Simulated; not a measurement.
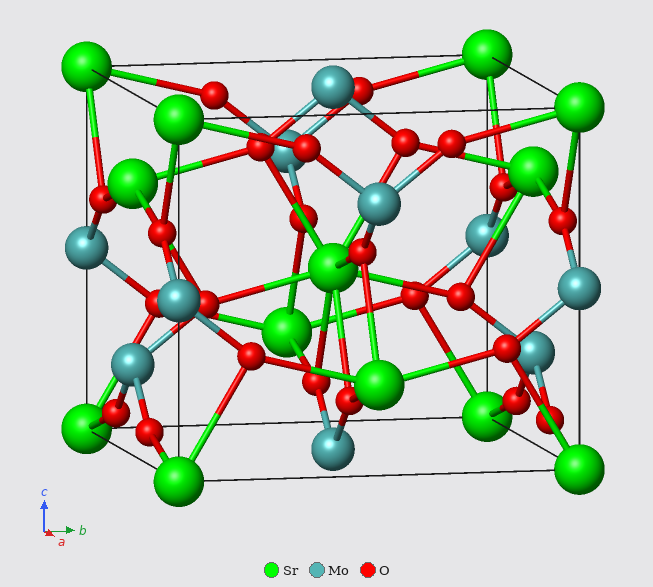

Shown here is a ball-and-stick view of the crystal, taken slightly off an axis. Thin lines show the conventional unit cell, with boundary atoms drawn in all their periodic places. Cell: a = 7.68 Å, b = 7.68 Å, c = 6.82 Å, α = 90.00°, β = 90.00°, γ = 90.00°.

The structure was taken from a generated cell, made by putting these elements into a known structure type (the compound may or may not exist in this form). What is shown is the relaxed result from the program, DFT, PAW plane waves, r2SCAN.

Question: In words:

Answer: Chemical formula SrMoO$_{4}$. The atoms follow space group I4_1/amd (No. 141); the Bravais lattice is body-centred tetragonal. The cell has 24 atoms, namely 4 Sr, 4 Mo, 16 O. Each Sr has eight O at about 2.5 to 2.7 Å. About every Mo there are four O in a distorted tetrahedral arrangement at about 1.8 Å. Every O atom has two Sr and one Mo (about 2.5 to 2.7 Å to Sr, 1.8 Å to Mo) as neighbours. With all bonds counted the structure is a three-dimensional framework. Leaving out the bonds to Sr, what remains is separate MoO4 groups.

Level of theory and settings: DFT, PAW plane waves, r2SCAN, an energy cutoff of 500 eV, k-points about 0.26 Å⁻¹ apart, Fermi-Dirac smearing of 0.1 eV, no spin polarisation.

Question: Is it conducting or gapped at this level?

Answer: An insulator at this level, with a gap of 4.35 eV on the k-mesh.

Question: How charged are the atoms, by the Bader scheme?

Answer: Sr +1.69 e; Mo +2.70 e; O -1.10 e.

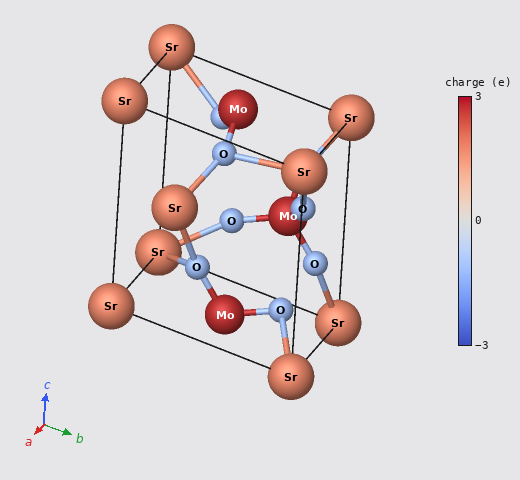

The atoms coloured by those charges. The run's cell of 12 atoms is drawn, so axes and origin can differ from the first picture.

Question: Can this geometry be taken as optimised?

Answer: Yes. The largest force is 0.01 eV/Å. The pressure is 0.0 GPa, close to zero.

Run time: the run behind this (12 atoms in its input) took 2.2 min of wall time on 2 threads (processor not recorded). Command: `dft run input.yaml --threads 2 --pin off --max-ram 3584MiB --backend cpu --events-out ev --progress --plain --runs-dir out`. The program was a development build.
